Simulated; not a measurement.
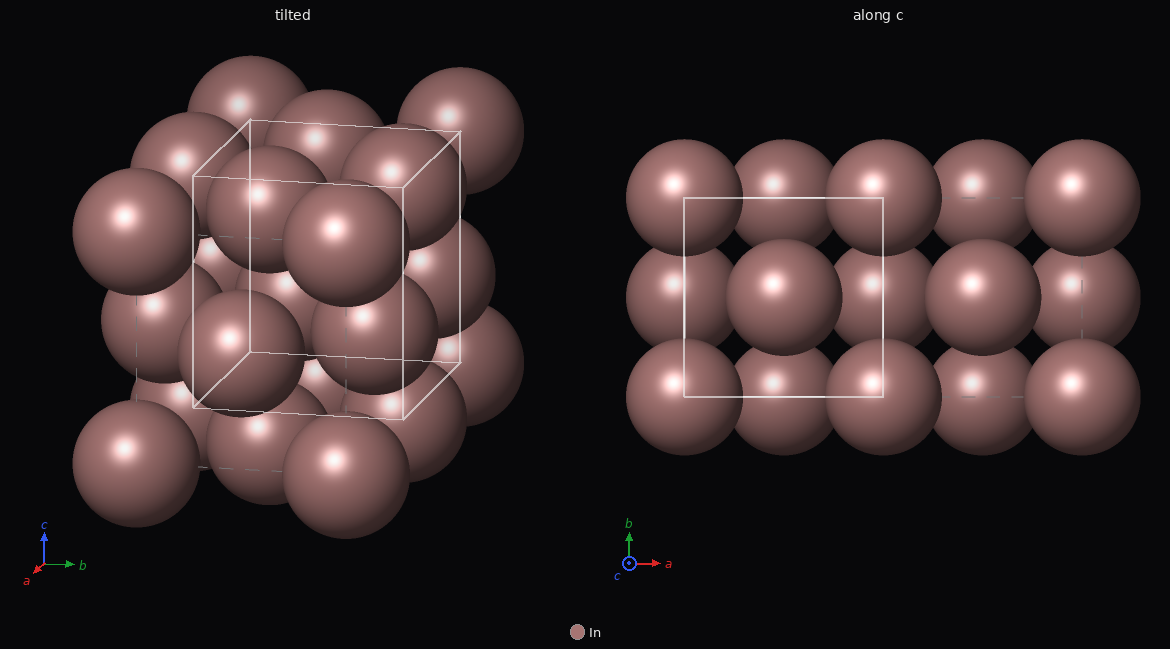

Space-filling representation of a periodic structure, projected slightly off an axis and along the c axis. The solid frame is a single drawn cell (a repeat of the simulation cell) within a 2×1×1 block. Cell: a = 4.820 Å, b = 4.827 Å, c = 5.345 Å, α = 88.95°, β = 90.00°, γ = 90.00°.

What is this?

- The element is indium.
- Strictly the space group is C2/m (No. 12, within 0.01 Å). It is a distorted form of a face-centred cubic structure, space group Fm-3m (No. 225) within 0.45 Å: face-centred cubic (Cu type).
- The cell holds four atoms.

Provenance: a structure based on an entry of the Crystallography Open Database. Earlier steps of the study may have refined or changed the cell and positions. A calculation with the program used it as input.

Run time: the BLYP equation of state behind this took 46 s (wall time) on one thread (processor not recorded). The program was a development build.
